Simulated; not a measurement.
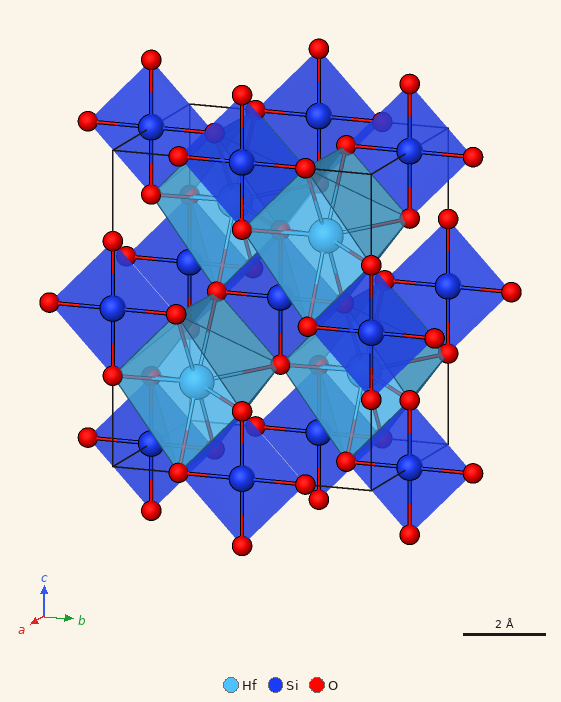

Fig. 1: The structure as given in the input (polyhedral view of the cell 4 times as large as that of the calculation, set on its symmetry axes, seen slightly off an axis; polyhedra are completed across the faces of the cell).

## HfSiO4: geometry relaxation (part 1 of 2)

- system: HfSiO4 (F222, 6 atoms in the cell)
- method: DFT PBE, scalar-relativistic, plane waves, PAW, no spin polarisation

The structure was made by a generator, so it may or may not be a known phase.

What the program printed:
```
Engine: dft, x86_64-unknown-linux-gnu
Pseudopotentials: kind: paw
Pseudopotential: Hf, paw, valence charge 26, recommended cutoff 420 eV (normal), Hf.paw
Pseudopotential: Si, paw, valence charge 4, recommended cutoff 420 eV (normal), Si.paw
Pseudopotential: O, paw, valence charge 6, recommended cutoff 420 eV (normal), O.paw
Functional definition: PBE
  parameter kappa = 0.804
  parameter beta = 0.06672455060314922
  exchange = pbe_x(kappa = kappa, mu = beta*pi^2/3)
  correlation = pbe_c(beta = beta)
Crystal: 6 atoms, lattice volume = 69.998 Å³
Basis set: ecut = 420 eV, 1371 PW (Γ), exchange–correlation on 72×64×60 points (8 copies of the dense FFT grid, shifted against one another)
Bands: 33, of which v1, the nominal top of the filled ones, is band 27 counted from 1 (26 counted from 0)
Symmetry: 4 space group operations
Space group: F222 (ITA 22), of the structure as read, at distance tolerance 4.1e-5 Å
k-points: 95 of 512 (time reversal used)
Non-local potential: Hf, projectors of the file, l = 0: 3, l = 1: 2, l = 2: 2, l = 3: 3
Non-local potential: Si, projectors of the file, l = 0: 2, l = 1: 2, l = 2: 2
Non-local potential: O, projectors of the file, l = 0: 2, l = 1: 2, l = 2: 1
PAW form: soft (Blöchl's): semilocal exchange-correlation on the pseudo side does not see the compensation charge
PAW one-centre angular grid: Hf, 590 points (default); XC on 64 Gauss nodes
PAW one-centre angular grid: Si, 110 points (default); XC on 64 Gauss nodes
PAW one-centre angular grid: O, 110 points (default); XC on 64 Gauss nodes
Initial density: superposition of atomic densities (neutral atoms: chi_scale 0, normalization atom), corrected by the library's trained network
Initial wavefunctions: pseudopotential atomic-orbital guess
Functional: x = pbe(κ = 0.804, μ = 0.2195149727645171), c = pbe(β = 0.06672455060314922)
SCF iter   1: F=—  HF=-18631.349247 eV  |F-HF|=—  |Δ(HF+E_count)|=         —  Δρ=6.52e-3  dr2=2.41e-2  ethr=1.77e-3  ⟨swp⟩=6.4  Hψ=14464  notcnv=0
preconditioner: auto → Resta (q_TF=auto, 2.613 Å⁻¹)  ε∞=5.0  [insulator: Δε(μ)=1.146 eV  Ē_g=16.077 eV  σ=0.020 eV  W_gap=1.00  n_scr=18 (ndim 8)  ℏωp=32.0 eV  f_vac=0.084  D(μ)=0.00/eV (n_scr^D=0)  ε∞_Penn≈5.0]
SCF iter   2: F=—  HF=-18631.345097 eV  |F-HF|=—  |Δ(HF+E_count)|=   4.15e-3  Δρ=3.42e-3  dr2=4.79e-3  ethr=4.46e-5  ⟨swp⟩=2.2  Hψ=5368  notcnv=0  defer=139
SCF iter   3: F=—  HF=-18631.344591 eV  |F-HF|=—  |Δ(HF+E_count)|=   5.07e-4  Δρ=1.52e-3  dr2=1.58e-3  ethr=8.87e-6  ⟨swp⟩=2.7  Hψ=5237  notcnv=0  defer=139
SCF iter   4: F=—  HF=-18631.344538 eV  |F-HF|=—  |Δ(HF+E_count)|=   5.23e-5  Δρ=4.04e-4  dr2=1.11e-4  ethr=2.93e-6  ⟨swp⟩=2.0  Hψ=5901  notcnv=0  defer=139
SCF iter   5: F=—  HF=-18631.344557 eV  |F-HF|=—  |Δ(HF+E_count)|=   1.85e-5  Δρ=1.86e-4  dr2=2.81e-5  ethr=2.05e-7  ⟨swp⟩=2.0  Hψ=5019  notcnv=0  defer=139
SCF iter   6: F=—  HF=-18631.344595 eV  |F-HF|=—  |Δ(HF+E_count)|=   3.84e-5  Δρ=5.09e-5  dr2=2.30e-6  ethr=5.21e-8  ⟨swp⟩=2.0  Hψ=4793  notcnv=0  defer=139
SCF iter   7: F=—  HF=-18631.344597 eV  |F-HF|=—  |Δ(HF+E_count)|=   2.09e-6  Δρ=5.34e-5  dr2=2.00e-6  ethr=4.26e-9  ⟨swp⟩=2.0  Hψ=5550  notcnv=0  defer=139
SCF iter   8: F=—  HF=-18631.344597 eV  |F-HF|=—  |Δ(HF+E_count)|=   1.84e-7  Δρ=1.76e-5  dr2=2.23e-7  ethr=3.71e-9  ⟨swp⟩=2.0  Hψ=5070  notcnv=0  defer=139
SCF iter   9: F=-18631.344597 eV  HF=-18631.344597 eV  |F-HF|=2.30e-8  |Δ(HF+E_count)|=   4.06e-8  Δρ=4.67e-6  dr2=1.97e-8  ethr=1.85e-10  ⟨swp⟩=13.2  Hψ=22050  notcnv=0
SCF 1 converged in 9 iterations: F = -18631.344597 eV  dr2 = 1.97e-8
  greatest PAW one-centre occupation: 0.999 electrons in one spin orbital (limit 2), on the Hf atom at site 0 (counted from 0), in its partial waves of l = 3
relax step   1: F+E_penalty+E_count = -18631.34459740 eV  Δ(F+E_penalty+E_count) = +0.000e0 eV  max|allowed force component| = 1.775e-3 eV/Å  Δτ_max = 0.0000 Å  P = -0.041 GPa  Ω = 69.998 Å³  (9 SCF iters, dr2 threshold 1.00e-7 eV, accepted)
Crystal: 6 atoms, lattice volume = 69.961 Å³
Initial density: handed on by an earlier stage of this run
Initial wavefunctions: those handed on with the density
iter 1 solved again at ethr=6.56e-8 eV; its pass at ethr=3.10e-3 eV (dr2=3.54e-5 eV) is discarded
SCF iter   1: F=—  HF=-18631.344992 eV  |F-HF|=—  |Δ(HF+E_count)|=         —  Δρ=3.62e-4  dr2=3.31e-5  ethr=6.56e-8  ⟨swp⟩=3.0  Hψ=18088  notcnv=0
preconditioner: auto → Resta (q_TF=auto, 2.613 Å⁻¹)  ε∞=5.0  [insulator: Δε(μ)=1.056 eV  Ē_g=16.088 eV  σ=0.020 eV  W_gap=1.00  n_scr=18 (ndim 8)  ℏωp=32.0 eV  f_vac=0.086  D(μ)=0.00/eV (n_scr^D=0)  ε∞_Penn≈5.0]
SCF iter   2: F=—  HF=-18631.345025 eV  |F-HF|=—  |Δ(HF+E_count)|=   3.26e-5  Δρ=1.98e-4  dr2=1.18e-5  ethr=6.14e-8  ⟨swp⟩=1.0  Hψ=3135  notcnv=0
SCF iter   3: F=—  HF=-18631.345026 eV  |F-HF|=—  |Δ(HF+E_count)|=   8.96e-7  Δρ=3.64e-5  dr2=8.44e-7  ethr=2.19e-8  ⟨swp⟩=2.9  Hψ=6174  notcnv=0
SCF iter   4: F=-18631.345025 eV  HF=-18631.345025 eV  |F-HF|=3.42e-8  |Δ(HF+E_count)|=   2.31e-7  Δρ=1.77e-5  dr2=1.88e-7  ethr=5.21e-10  ⟨swp⟩=10.0  Hψ=26849  notcnv=0
SCF 2 converged in 4 iterations: F = -18631.345025 eV  dr2 = 1.88e-7
[... from here on the iterations of each SCF are left out, up to the last one ...]
relax step   2: F+E_penalty+E_count = -18631.34502542 eV  Δ(F+E_penalty+E_count) = -4.280e-4 eV  max|allowed force component| = 1.004e-2 eV/Å  Δτ_max = 0.0027 Å  P = +0.022 GPa  Ω = 69.961 Å³  energy of the carried Pulay correction = +1.237e-4 eV  (4 SCF iters, dr2 threshold 2.81e-7 eV, accepted)
Crystal: 6 atoms, lattice volume = 70.045 Å³
Basis set: ecut = 420 eV, 1379 PW (Γ), exchange–correlation on 72×64×60 points (8 copies of the dense FFT grid, shifted against one another)
preconditioner: auto → Resta (q_TF=auto, 2.613 Å⁻¹)  ε∞=5.0  [insulator: Δε(μ)=1.020 eV  Ē_g=16.084 eV  σ=0.020 eV  W_gap=1.00  n_scr=18 (ndim 8)  ℏωp=32.0 eV  f_vac=0.088  D(μ)=0.00/eV (n_scr^D=0)  ε∞_Penn≈5.0]
SCF 3 converged in 6 iterations: F = -18631.345516 eV  dr2 = 1.92e-7
relax step   3: F+E_penalty+E_count = -18631.34551630 eV  Δ(F+E_penalty+E_count) = -4.909e-4 eV  max|allowed force component| = 2.252e-2 eV/Å  Δτ_max = 0.0183 Å  P = -0.190 GPa  Ω = 70.045 Å³  energy of the carried Pulay correction = -4.685e-4 eV  (6 SCF iters, dr2 threshold 2.09e-7 eV, accepted)
Crystal: 6 atoms, lattice volume = 69.892 Å³
preconditioner: auto → Resta (q_TF=auto, 2.613 Å⁻¹)  ε∞=5.0  [insulator: Δε(μ)=1.015 eV  Ē_g=16.098 eV  σ=0.020 eV  W_gap=1.00  n_scr=18 (ndim 8)  ℏωp=32.0 eV  f_vac=0.088  D(μ)=0.00/eV (n_scr^D=0)  ε∞_Penn≈5.0]
SCF 4 converged in 6 iterations: F = -18631.346267 eV  dr2 = 1.78e-8
relax step   4: F+E_penalty+E_count = -18631.34626738 eV  Δ(F+E_penalty+E_count) = -7.511e-4 eV  max|allowed force component| = 3.147e-2 eV/Å  Δτ_max = 0.0025 Å  P = +0.096 GPa  Ω = 69.892 Å³  energy of the carried Pulay correction = +1.985e-4 eV  (6 SCF iters, dr2 threshold 2.64e-7 eV, accepted)
Crystal: 6 atoms, lattice volume = 69.941 Å³
preconditioner: auto → Resta (q_TF=auto, 2.613 Å⁻¹)  ε∞=5.0  [insulator: Δε(μ)=1.018 eV  Ē_g=16.093 eV  σ=0.020 eV  W_gap=1.00  n_scr=18 (ndim 8)  ℏωp=32.0 eV  f_vac=0.089  D(μ)=0.00/eV (n_scr^D=0)  ε∞_Penn≈5.0]
SCF 5 converged in 4 iterations: F = -18631.346117 eV  dr2 = 1.12e-7
relax step   5: F+E_penalty+E_count = -18631.34611653 eV  Δ(F+E_penalty+E_count) = +1.509e-4 eV  max|allowed force component| = 1.776e-2 eV/Å  Δτ_max = 0.0010 Å  P = +0.004 GPa  Ω = 69.941 Å³  energy of the carried Pulay correction = -1.914e-5 eV  (4 SCF iters, dr2 threshold 1.15e-7 eV, accepted)
Crystal: 6 atoms, lattice volume = 69.937 Å³
preconditioner: auto → Resta (q_TF=auto, 2.613 Å⁻¹)  ε∞=5.0  [insulator: Δε(μ)=1.016 eV  Ē_g=16.095 eV  σ=0.020 eV  W_gap=1.00  n_scr=18 (ndim 8)  ℏωp=32.0 eV  f_vac=0.089  D(μ)=0.00/eV (n_scr^D=0)  ε∞_Penn≈5.0]
SCF 6 converged in 4 iterations: F = -18631.346159 eV  dr2 = 3.30e-8
relax step   6: F+E_penalty+E_count = -18631.34615944 eV  Δ(F+E_penalty+E_count) = -4.291e-5 eV  max|allowed force component| = 8.534e-4 eV/Å  Δτ_max = 0.0005 Å  P = -0.003 GPa  Ω = 69.937 Å³  energy of the carried Pulay correction = -8.011e-6 eV  (4 SCF iters, dr2 threshold 3.35e-8 eV, accepted)
Initial wavefunctions: pseudopotential atomic-orbital guess (no wavefunctions were taken with the density)
SCF 7 converged in 6 iterations: F = -18631.346980 eV  dr2 = 4.07e-11
relax step   7: F+E_penalty+E_count = -18631.34697995 eV  Δ(F+E_penalty+E_count) = -8.205e-4 eV  max|allowed force component| = 9.515e-4 eV/Å  Δτ_max = 0.0000 Å  P = +0.013 GPa  Ω = 69.937 Å³  stress off target by 1.49e-1 GPa  SCF on the basis re-selected at this cell (its energy is not comparable with the rows above)  (6 SCF iters)
basis re-selected at this cell: Δ(F+E_penalty+E_count) = -8.205e-4 eV, ΔP = +0.016 GPa vs the last step (what re-selecting the basis moved, of the pressure what is left beyond the Pulay correction that the steps carried, after the strain that the cell walked since its last selection, with what the two solves' SCF thresholds leave and, on support functions, any second-order correction that the steps lacked; it is no measure of the basis error at this ecutwfc). This SCF's stress stands 1.49e-1 GPa from its target on what of the cell is left free (relax.cell.stress_tol is 5.00e-2 GPa) and its largest allowed force component is 9.52e-4 eV/Å (relax.f_tol is 1.00e-2 eV/Å): not within both, so this SCF does not close the relaxation
Crystal: 6 atoms, lattice volume = 69.913 Å³
preconditioner: auto → Resta (q_TF=auto, 2.613 Å⁻¹)  ε∞=5.0  [insulator: Δε(μ)=0.995 eV  Ē_g=16.099 eV  σ=0.020 eV  W_gap=1.00  n_scr=18 (ndim 8)  ℏωp=32.0 eV  f_vac=0.089  D(μ)=0.00/eV (n_scr^D=0)  ε∞_Penn≈5.0]
SCF 8 converged in 7 iterations: F = -18631.347387 eV  dr2 = 6.85e-9
relax step   8: F+E_penalty+E_count = -18631.34738699 eV  Δ(F+E_penalty+E_count) = -4.070e-4 eV  max|allowed force component| = 8.025e-3 eV/Å  Δτ_max = 0.0106 Å  P = +0.056 GPa  Ω = 69.913 Å³  energy of the carried Pulay correction = -1.598e-5 eV  (7 SCF iters, dr2 threshold 5.56e-8 eV, accepted)
Crystal: 6 atoms, lattice volume = 69.923 Å³
preconditioner: auto → Resta (q_TF=auto, 2.613 Å⁻¹)  ε∞=5.0  [insulator: Δε(μ)=0.991 eV  Ē_g=16.098 eV  σ=0.020 eV  W_gap=1.00  n_scr=18 (ndim 8)  ℏωp=32.0 eV  f_vac=0.090  D(μ)=0.00/eV (n_scr^D=0)  ε∞_Penn≈5.0]
SCF 9 converged in 6 iterations: F = -18631.347340 eV  dr2 = 1.34e-9
relax step   9: F+E_penalty+E_count = -18631.34734011 eV  Δ(F+E_penalty+E_count) = +4.688e-5 eV  max|allowed force component| = 5.176e-3 eV/Å  Δτ_max = 0.0017 Å  P = -0.016 GPa  Ω = 69.923 Å³  energy of the carried Pulay correction = -7.553e-5 eV  (6 SCF iters, dr2 threshold 2.43e-8 eV, accepted)
preconditioner: auto → Resta (q_TF=auto, 2.613 Å⁻¹)  ε∞=5.0  [insulator: Δε(μ)=0.992 eV  Ē_g=16.098 eV  σ=0.020 eV  W_gap=1.00  n_scr=18 (ndim 8)  ℏωp=32.0 eV  f_vac=0.090  D(μ)=0.00/eV (n_scr^D=0)  ε∞_Penn≈5.0]
SCF 10 converged in 5 iterations: F = -18631.347685 eV  dr2 = 4.14e-11
relax step  10: F+E_penalty+E_count = -18631.34768544 eV  Δ(F+E_penalty+E_count) = -3.453e-4 eV  max|allowed force component| = 4.923e-3 eV/Å  Δτ_max = 0.0000 Å  P = -0.010 GPa  Ω = 69.923 Å³  stress off target by 8.35e-2 GPa  SCF on the basis re-selected at this cell (its energy is not comparable with the rows above)  (5 SCF iters)
basis re-selected at this cell: Δ(F+E_penalty+E_count) = -3.453e-4 eV, ΔP = +0.006 GPa vs the last step (what re-selecting the basis moved, of the pressure what is left beyond the Pulay correction that the steps carried, after the strain that the cell walked since its last selection, with what the two solves' SCF thresholds leave and, on support functions, any second-order correction that the steps lacked; it is no measure of the basis error at this ecutwfc). This SCF's stress stands 8.35e-2 GPa from its target on what of the cell is left free (relax.cell.stress_tol is 5.00e-2 GPa) and its largest allowed force component is 4.92e-3 eV/Å (relax.f_tol is 1.00e-2 eV/Å): not within both, so this SCF does not close the relaxation
Crystal: 6 atoms, lattice volume = 69.908 Å³
Basis set: ecut = 420 eV, 1363 PW (Γ), exchange–correlation on 72×64×60 points (8 copies of the dense FFT grid, shifted against one another)
preconditioner: auto → Resta (q_TF=auto, 2.613 Å⁻¹)  ε∞=5.0  [insulator: Δε(μ)=0.981 eV  Ē_g=16.100 eV  σ=0.020 eV  W_gap=1.00  n_scr=18 (ndim 8)  ℏωp=32.0 eV  f_vac=0.090  D(μ)=0.00/eV (n_scr^D=0)  ε∞_Penn≈5.0]
SCF 11 converged in 7 iterations: F = -18631.347828 eV  dr2 = 2.09e-9
relax step  11: F+E_penalty+E_count = -18631.34782843 eV  Δ(F+E_penalty+E_count) = -1.430e-4 eV  max|allowed force component| = 1.254e-3 eV/Å  Δτ_max = 0.0062 Å  P = +0.023 GPa  Ω = 69.908 Å³  energy of the carried Pulay correction = -1.166e-5 eV  (7 SCF iters, dr2 threshold 1.74e-8 eV, accepted)
preconditioner: auto → Resta (q_TF=auto, 2.613 Å⁻¹)  ε∞=5.0  [insulator: Δε(μ)=0.981 eV  Ē_g=16.101 eV  σ=0.020 eV  W_gap=1.00  n_scr=18 (ndim 8)  ℏωp=32.0 eV  f_vac=0.090  D(μ)=0.00/eV (n_scr^D=0)  ε∞_Penn≈5.0]
SCF 12 converged in 6 iterations: F = -18631.347835 eV  dr2 = 1.72e-11
relax step  12: F+E_penalty+E_count = -18631.34783487 eV  Δ(F+E_penalty+E_count) = -6.445e-6 eV  max|allowed force component| = 1.171e-3 eV/Å  Δτ_max = 0.0000 Å  P = +0.024 GPa  Ω = 69.908 Å³  stress off target by 8.20e-2 GPa  SCF on the basis re-selected at this cell (its energy is not comparable with the rows above)  (6 SCF iters)
basis re-selected at this cell: Δ(F+E_penalty+E_count) = -6.445e-6 eV, ΔP = +0.001 GPa vs the last step (what re-selecting the basis moved, of the pressure what is left beyond the Pulay correction that the steps carried, after the strain that the cell walked since its last selection, with what the two solves' SCF thresholds leave and, on support functions, any second-order correction that the steps lacked; it is no measure of the basis error at this ecutwfc). This SCF's stress stands 8.20e-2 GPa from its target on what of the cell is left free (relax.cell.stress_tol is 5.00e-2 GPa) and its largest allowed force component is 1.17e-3 eV/Å (relax.f_tol is 1.00e-2 eV/Å): not within both, so this SCF does not close the relaxation
Crystal: 6 atoms, lattice volume = 69.919 Å³
preconditioner: auto → Resta (q_TF=auto, 2.613 Å⁻¹)  ε∞=5.0  [insulator: Δε(μ)=0.972 eV  Ē_g=16.100 eV  σ=0.020 eV  W_gap=1.00  n_scr=18 (ndim 8)  ℏωp=32.0 eV  f_vac=0.091  D(μ)=0.00/eV (n_scr^D=0)  ε∞_Penn≈5.0]
SCF 13 converged in 6 iterations: F = -18631.347809 eV  dr2 = 1.39e-8
relax step  13: F+E_penalty+E_count = -18631.34780923 eV  Δ(F+E_penalty+E_count) = +2.564e-5 eV  max|allowed force component| = 2.732e-3 eV/Å  Δτ_max = 0.0057 Å  P = -0.009 GPa  Ω = 69.919 Å³  energy of the carried Pulay correction = -1.058e-4 eV  (6 SCF iters, dr2 threshold 1.68e-8 eV, accepted)
preconditioner: auto → Resta (q_TF=auto, 2.613 Å⁻¹)  ε∞=5.0  [insulator: Δε(μ)=0.973 eV  Ē_g=16.101 eV  σ=0.020 eV  W_gap=1.00  n_scr=18 (ndim 8)  ℏωp=32.0 eV  f_vac=0.091  D(μ)=0.00/eV (n_scr^D=0)  ε∞_Penn≈5.0]
SCF 14 converged in 6 iterations: F = -18631.348002 eV  dr2 = 2.12e-11
relax step  14: F+E_penalty+E_count = -18631.34800248 eV  Δ(F+E_penalty+E_count) = -1.933e-4 eV  max|allowed force component| = 2.842e-3 eV/Å  Δτ_max = 0.0000 Å  P = -0.006 GPa  Ω = 69.919 Å³  stress off target by 5.23e-2 GPa  SCF on the basis re-selected at this cell (its energy is not comparable with the rows above)  (6 SCF iters)
basis re-selected at this cell: Δ(F+E_penalty+E_count) = -1.933e-4 eV, ΔP = +0.004 GPa vs the last step (what re-selecting the basis moved, of the pressure what is left beyond the Pulay correction that the steps carried, after the strain that the cell walked since its last selection, with what the two solves' SCF thresholds leave and, on support functions, any second-order correction that the steps lacked; it is no measure of the basis error at this ecutwfc). This SCF's stress stands 5.23e-2 GPa from its target on what of the cell is left free (relax.cell.stress_tol is 5.00e-2 GPa) and its largest allowed force component is 2.84e-3 eV/Å (relax.f_tol is 1.00e-2 eV/Å): not within both, so this SCF does not close the relaxation
Crystal: 6 atoms, lattice volume = 69.911 Å³
preconditioner: auto → Resta (q_TF=auto, 2.613 Å⁻¹)  ε∞=5.0  [insulator: Δε(μ)=0.964 eV  Ē_g=16.100 eV  σ=0.020 eV  W_gap=1.00  n_scr=18 (ndim 8)  ℏωp=32.0 eV  f_vac=0.091  D(μ)=0.00/eV (n_scr^D=0)  ε∞_Penn≈5.0]
SCF 15 converged in 6 iterations: F = -18631.348018 eV  dr2 = 5.19e-9
relax step  15: F+E_penalty+E_count = -18631.34801838 eV  Δ(F+E_penalty+E_count) = -1.590e-5 eV  max|allowed force component| = 1.373e-2 eV/Å  Δτ_max = 0.0037 Å  P = -0.054 GPa  Ω = 69.911 Å³  energy of the carried Pulay correction = -1.088e-5 eV  (6 SCF iters, dr2 threshold 6.84e-9 eV, accepted)
Crystal: 6 atoms, lattice volume = 69.907 Å³
preconditioner: auto → Resta (q_TF=auto, 2.613 Å⁻¹)  ε∞=5.0  [insulator: Δε(μ)=0.966 eV  Ē_g=16.102 eV  σ=0.020 eV  W_gap=1.00  n_scr=18 (ndim 8)  ℏωp=32.0 eV  f_vac=0.091  D(μ)=0.00/eV (n_scr^D=0)  ε∞_Penn≈5.0]
SCF 16 converged in 5 iterations: F = -18631.348048 eV  dr2 = 7.76e-9
relax step  16: F+E_penalty+E_count = -18631.34804780 eV  Δ(F+E_penalty+E_count) = -2.942e-5 eV  max|allowed force component| = 7.474e-5 eV/Å  Δτ_max = 0.0011 Å  P = +0.000 GPa  Ω = 69.907 Å³  energy of the carried Pulay correction = +3.924e-6 eV  (5 SCF iters, dr2 threshold 1.23e-8 eV, accepted)
iter 1 solved again at ethr=1.37e-7 eV; its pass at ethr=3.10e-3 eV (dr2=7.42e-5 eV) is discarded
SCF iter   1: F=—  HF=-18631.348054 eV  |F-HF|=—  |Δ(HF+E_count)|=         —  Δρ=3.39e-5  dr2=6.25e-8  ethr=1.37e-7  ⟨swp⟩=3.1  Hψ=23007  notcnv=0
SCF iter   2: F=—  HF=-18631.348047 eV  |F-HF|=—  |Δ(HF+E_count)|=   7.80e-6  Δρ=1.73e-5  dr2=1.86e-8  ethr=1.16e-10  ⟨swp⟩=2.9  Hψ=5815  notcnv=0
SCF iter   3: F=—  HF=-18631.348048 eV  |F-HF|=—  |Δ(HF+E_count)|=   1.80e-6  Δρ=2.55e-6  dr2=1.73e-9  ethr=3.45e-11  ⟨swp⟩=2.0  Hψ=5320  notcnv=0
SCF iter   4: F=—  HF=-18631.348048 eV  |F-HF|=—  |Δ(HF+E_count)|=   1.74e-8  Δρ=7.57e-7  dr2=4.22e-10  ethr=3.21e-12  ⟨swp⟩=2.0  Hψ=5544  notcnv=0
SCF iter   5: F=—  HF=-18631.348048 eV  |F-HF|=—  |Δ(HF+E_count)|=  9.90e-10  Δρ=4.14e-7  dr2=1.52e-10  ethr=1.00e-12  ⟨swp⟩=2.4  Hψ=4833  notcnv=0
SCF iter   6: F=-18631.348048 eV  HF=-18631.348048 eV  |F-HF|=7.28e-12  |Δ(HF+E_count)|=  4.44e-10  Δρ=2.19e-7  dr2=2.96e-11  ethr=1.00e-12  ⟨swp⟩=6.0  Hψ=15065  notcnv=0
SCF 17 converged in 6 iterations: F = -18631.348048 eV  dr2 = 2.96e-11
relax step  17: F+E_penalty+E_count = -18631.34804834 eV  Δ(F+E_penalty+E_count) = -5.401e-7 eV  max|allowed force component| = 3.980e-5 eV/Å  Δτ_max = 0.0000 Å  P = +0.002 GPa  Ω = 69.907 Å³  stress off target by 2.74e-2 GPa  SCF on the basis re-selected at this cell (its energy is not comparable with the rows above)  (6 SCF iters)
```

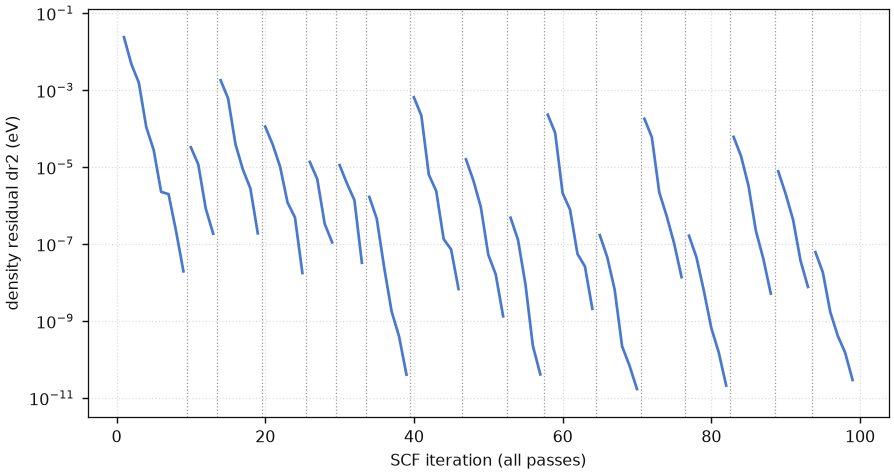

Fig. 2: Convergence of the self-consistent field: density residual dr2 against the SCF iteration. The dotted lines part the SCF passes of the relaxation: geometry steps, rejected trials and re-solves on a re-selected basis. The 17 passes take 4 to 9 iterations each, 99 in all.

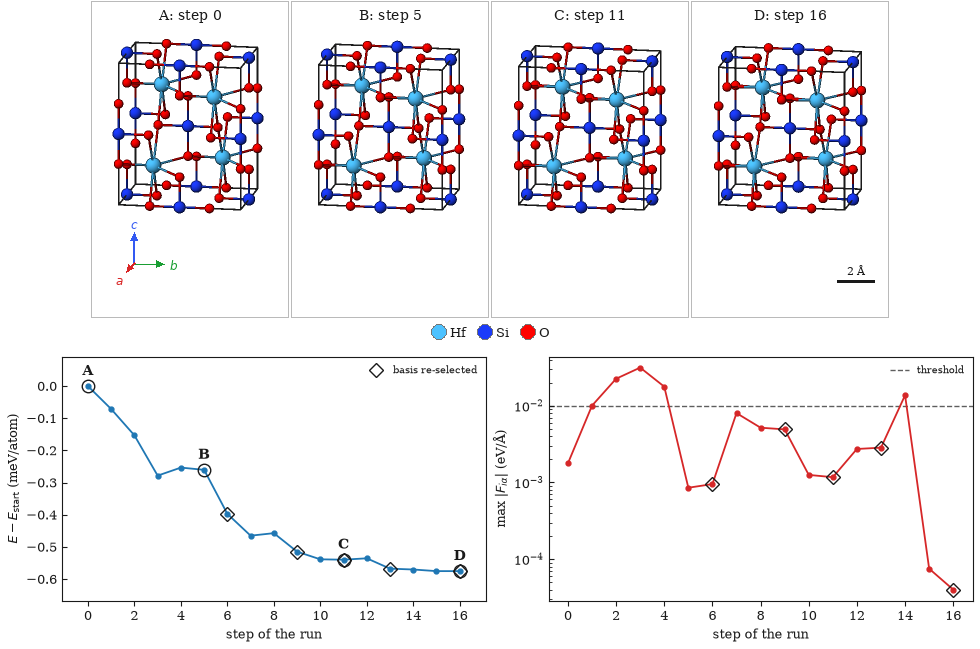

Fig. 3: Frames of the relaxation (ball-and-stick view of the cell 4 times as large as that of the calculation, set on its symmetry axes, seen slightly off an axis) above the curves, on which the letters mark them (the first geometry is step 0 here and step 1 in the log).

The PBE cell relaxation behind this (6 atoms in its input) took 7.6 min (wall time) on one thread of Intel Xeon at 2.7 GHz, with a peak memory of 0.5 GiB. Command: `dft run input.yaml --threads 1 --pin off --max-ram 2560MiB --backend cpu --events-out ev --progress --plain --runs-dir out`. The host was shared, so the time is rough. The program was a development build.
